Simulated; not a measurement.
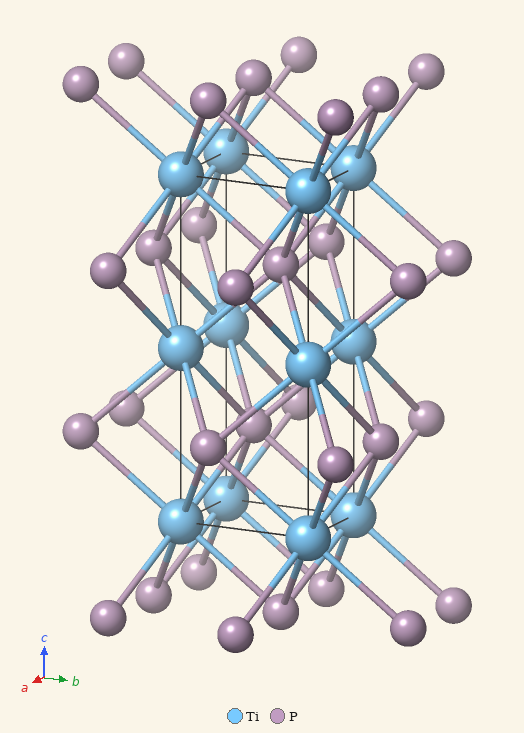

The crystal in a ball-and-stick representation, seen slightly off an axis. Thin lines show the simulation cell, with boundary atoms drawn in all their periodic places. Atoms outside the box are added where they are bonded to one inside.

```yaml
crystal:
  lattice:
    - [1.62415, 2.81310, 0.00000]
    - [-1.62415, 2.81310, 0.00000]
    - [0.00000, 0.00000, 6.35357]
  atoms:
    - { symbol: Ti, position: [0.00000, 0.00000, 0.00000] }
    - { symbol: Ti, position: [0.00000, 0.00000, 0.50000] }
    - { symbol: P, position: [0.33330, 0.33340, 0.25000] }
    - { symbol: P, position: [0.66660, 0.66670, 0.75000] }
```

The numbers come from DFT, PAW plane waves, r2SCAN, using an energy cutoff of 500 eV, 12×12×6 k-mesh, Fermi-Dirac smearing of 0.1 eV, no spin polarisation. The pressure of the cell is 11 GPa.

How are the electrons shared out in a Bader analysis?

Answer. Ti +1.47 e; P -1.47 e.

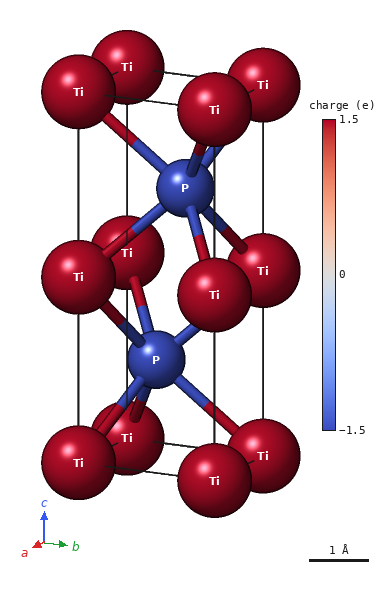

The atoms coloured by those charges.

Shown is a generated cell, made by putting these elements into a known structure type (the compound may or may not exist in this form), as it stood before any relaxation. It went into a calculation with the program.

At this level of theory the cell isn't at rest (compressed, at 11 GPa), so its distances can differ from those at equilibrium, the more so the softer the solid.

Cost: the run behind this (4 atoms in its input) took 44 s of wall time on one thread (processor not recorded). The program was a development build.
